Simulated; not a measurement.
```yaml
crystal:
  lattice:
    - [4.29770, -4.29770, 0.00000]
    - [4.32080, 4.32080, 0.00000]
    - [0.00000, 0.00000, 10.12443]
  atoms:
    - { symbol: Pr, position: [0.00000, 0.00000, 0.00000] }
    - { symbol: Pr, position: [0.50000, 0.00000, 0.50000] }
    - { symbol: Pr, position: [0.50000, 0.50000, 0.00000] }
    - { symbol: Pr, position: [0.00000, 0.50000, 0.50000] }
    - { symbol: Pd, position: [0.75000, 0.25000, 0.25000] }
    - { symbol: Pd, position: [0.25000, 0.25000, 0.75000] }
    - { symbol: Pd, position: [0.25000, 0.75000, 0.25000] }
    - { symbol: Pd, position: [0.75000, 0.75000, 0.75000] }
    - { symbol: Pd, position: [0.25000, 0.25000, 0.25000] }
    - { symbol: Pd, position: [0.75000, 0.25000, 0.75000] }
    - { symbol: Pd, position: [0.75000, 0.75000, 0.25000] }
    - { symbol: Pd, position: [0.25000, 0.75000, 0.75000] }
    - { symbol: Si, position: [0.00000, 0.00000, 0.37937] }
    - { symbol: Si, position: [0.50000, 0.00000, 0.87937] }
    - { symbol: Si, position: [0.50000, 0.50000, 0.37937] }
    - { symbol: Si, position: [0.00000, 0.50000, 0.87937] }
    - { symbol: Si, position: [0.50000, 0.00000, 0.12063] }
    - { symbol: Si, position: [0.00000, 0.00000, 0.62063] }
    - { symbol: Si, position: [0.00000, 0.50000, 0.12063] }
    - { symbol: Si, position: [0.50000, 0.50000, 0.62063] }
```

Space group Fmmm; started from the ThCr2Si2 prototype; changed on purpose from its base cell (volume × 1.040); computed pressure about −4 GPa in this cell; the SCF solution may not be the lowest one; Hubbard U of 6 eV on Pr f only; spin-polarised.

All numbers below come from DFT PBE+U, scalar-relativistic, plane waves, PAW.

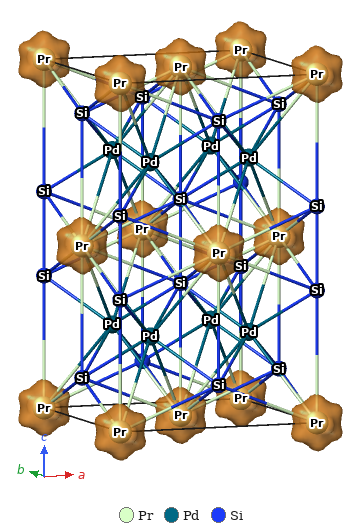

PrSi2Pd2. Isosurface of the spin density at +0.3 e/Å³ (orange), seen slightly off an axis. Sticks mark near contacts.

The density is the valence pseudo-density of a PAW calculation; it isn't the true density close to the nuclei.

Question: Describe the spin distribution.

Answer: The largest spin moments sit on Pr: +2.0 μB (×4) in one cell of 20 atoms: parallel main moments, as the calculation's own cell holds one site of this kind. The cell of the calculation (5 atoms) carries 2.1 μB of net spin moment.

Timing: the PBE+U fixed-volume relaxation behind this (5 atoms in its input) took 1.9 min of wall time on 4 threads of AMD EPYC 7R43 (Zen 3), with a peak memory of 1.1 GiB. Command: `dft run input.yaml --threads 4 --pin off --max-ram 7168MiB --backend cpu --events-out ev --progress --plain --runs-dir out`. The host was shared, and the program was a development build.
